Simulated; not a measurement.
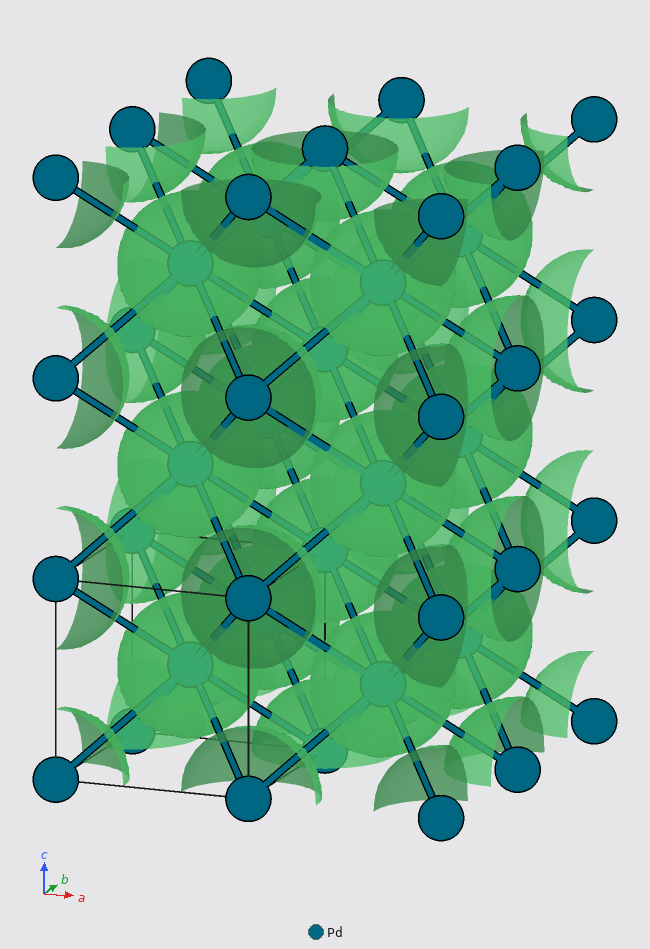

The picture shows: Pd. Isosurface of the valence electron density at 0.4 e/Å³ (green), seen slightly off an axis. Sticks mark near contacts.

Space group Im-3m (the run itself found Pm-3m); set up as Pd, bcc; a generated structure, not necessarily the stable one; a base cell at its own volume; the program warned that a starting moment wasn't kept; spin-polarised, but the moments vanished.

Computed with DFT, BLYP, plane waves (420 eV) with PAW, scalar-relativistic.

In a PAW calculation such maps are meaningful between the atoms, not at the nuclei.

Question: Which contacts does the surface bridge?

Answer: At this value the density breaks into separate islands; it holds about 85 % of the electrons treated as valence (semicore included). It bridges none of the near contacts. It is pinched off along the shortest Pd–Pd (2.77 Å) contacts. On the grid the lowest density along these lines, outside the cores, is 0.28 e/Å³ (Pd–Pd, 2.77 Å).

Time and hardware: the BLYP equation of state behind this (2 atoms in its input) took 9.6 s on 2 threads (processor not recorded). The program was a development build.
